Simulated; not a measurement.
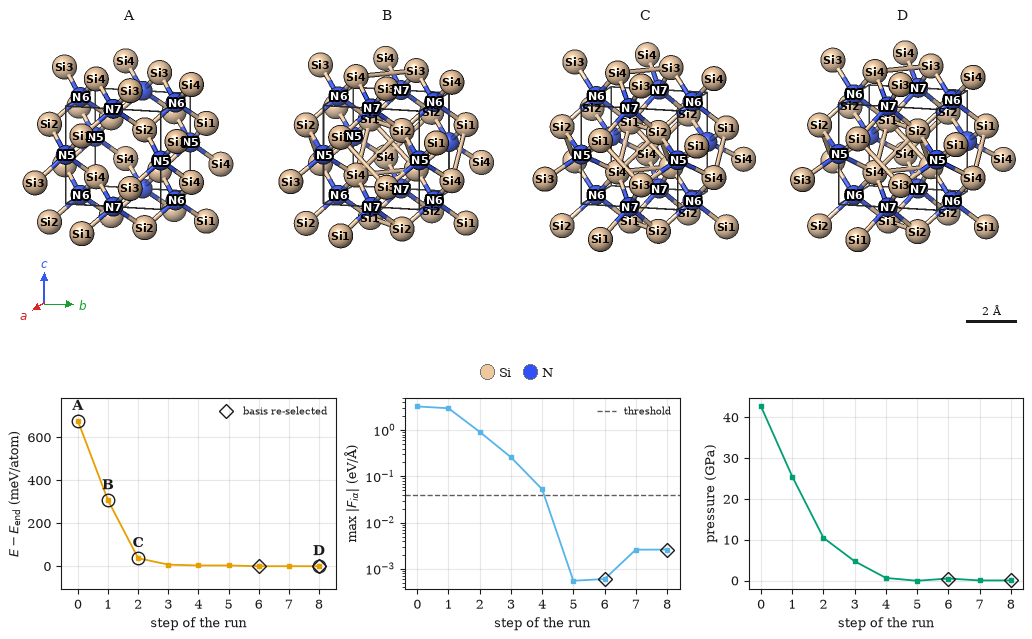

Frames of a relaxation of solid Si4N3 (a generated structure, set up in P-43m) (coarse preliminary run), marked on the history of the run. A ball-and-stick model of the cell of the calculation, seen slightly off an axis.

All numbers below come from DFT PBE, scalar-relativistic, plane waves, PAW. (plane-wave cutoff 420 eV; k-point mesh 4 × 4 × 4; occupations gaussian; smearing width 0.1 eV; no spin polarisation; cell and atoms relaxed; force threshold 0.04 eV/Å; at most 70 steps)

Question: Describe the path.

Answer: The energy falls by 676 meV per atom in 6 accepted moves (8 points after the start). Largest force component: 3.3 eV/Å at the start, 0.0026 eV/Å at the end. The pressure goes from 42.68 to 0.05 GPa. The SCF was repeated twice at an unchanged geometry on a basis and grid sized afresh for the cell, which shifted the energy by 3.5 meV per atom at most. The largest moves relative to the cell, 0.26 Å, are those of Si1, Si2, Si3 and Si4. Si1 goes along [1 1 −1]. N stays in place. Cell: a = b = c 4.042 → 4.165 Å (+3.1 %). Volume +9.5 %. Some distances before and after: Si1–Si2 2.808 → 3.321 Å, Si1–Si2 (another image) 2.907 → 2.570 Å, Si1–N5 1.740 → 1.893 Å. Bond angles that change, for instance: Si1–N6–Si3 107.6° → 122.6°, N5–Si4–N6 110.4° → 102.2°, Si1–N6–Si2 110.4° → 103.3°. The space group stays P-43m (No. 215). Energy changes below include the shifts from bases selected anew. From step 0 to 1: Si atoms move most (0.10 Å), volume +2.1 %, energy −370 meV per atom. From step 1 to 2: Si atoms move most (0.20 Å), volume +1.3 %, energy −269 meV per atom. From step 2 to 8: Si atoms move most (0.04 Å), volume +5.8 %, energy −37.5 meV per atom.

| step | E − E(0), meV/atom | largest force component, eV/Å | pressure, GPa | volume, Å³/atom | note |
| --- | --- | --- | --- | --- | --- |
| 0 | 0.00 | 3.2521 | 42.68 | 9.431 |  |
| 1 | -369.61 | 2.9745 | 25.51 | 9.631 |  |
| 2 | -638.94 | 0.9178 | 10.49 | 9.759 |  |
| 3 | -669.04 | 0.2595 | 4.74 | 10.078 |  |
| 4 | -672.87 | 0.0526 | 0.66 | 10.266 |  |
| 5 | -672.92 | 0.0006 | -0.03 | 10.298 |  |
| 6 | -676.37 | 0.0006 | 0.52 | 10.298 | same geometry, new basis |
| 7 | -676.35 | 0.0026 | 0.05 | 10.324 |  |
| 8 | -676.47 | 0.0026 | 0.05 | 10.324 | same geometry, new basis |

Limits of the set-up: the k-point mesh may be coarse for a cell with partly filled bands.

Timing: the PBE cell relaxation behind this (7 atoms in its input) took 17 s (wall time) on one thread of Arm Neoverse V1, with a peak memory of 0.29 GiB. Launch command: `dft run input.yaml --threads 1 --pin off --max-ram 2048MiB --backend cpu --events-out ev --progress --plain --runs-dir out`. The host was shared, so the time is rough. The program was a development build.
